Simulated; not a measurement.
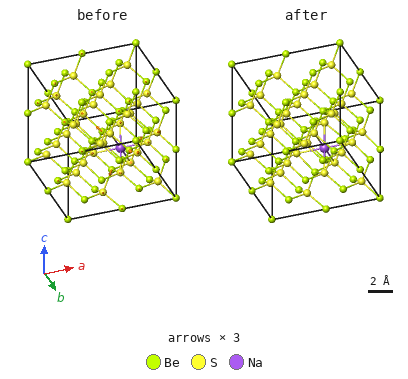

The structure of a defect cell of composition Be32S32Na before (left) and after (right) a relaxation, at one scale. The orange arrows give the displacements, 3 times their true length.

The picture is a ball-and-stick view of the cell of the calculation (origin shifted), seen from a free direction.

The calculation used DFT, PBEsol, PAW, plane waves. Settings: plane-wave cutoff 420 eV; k-point mesh 1 × 1 × 1; mesh shifted by (0.25, 0.25, 0.25); collinear spin; atoms relaxed in a fixed cell; force threshold 0.03 eV/Å; at most 80 steps.

Summarise the run.

The energy falls by 1.704 eV per cell of the calculation in 5 geometry steps. The largest force component goes from 2 to 0.028 eV/Å. The atom that moves furthest is a Be atom (0.24 Å along [−1 −1 1]). By element the largest moves are Be 0.24 Å, S 0.11 Å, Na 0.02 Å. The cell doesn't change. Some distances before and after: Be–Na 2.074 → 2.306 Å, Be–Na 2.094 → 2.308 Å, Be–S 2.076 → 2.246 Å, Be–S 2.151 → 1.988 Å. Among the angles between lasting bonds that change: Be–S–Be 107.7° → 116.5°, Be–S–Be 109.0° → 117.3°, Be–S–Be 109.8° → 117.2°.

The PBEsol relaxation behind this (65 atoms in its input) took 1.9 min (wall time) on 7 threads of Arm Neoverse V2. Command: `dft run in.yaml --threads 7 --pin off --max-ram 13300MiB --runs-dir r --events-out ev --progress --plain`. The host was shared, so the time is rough. The program was a development build.
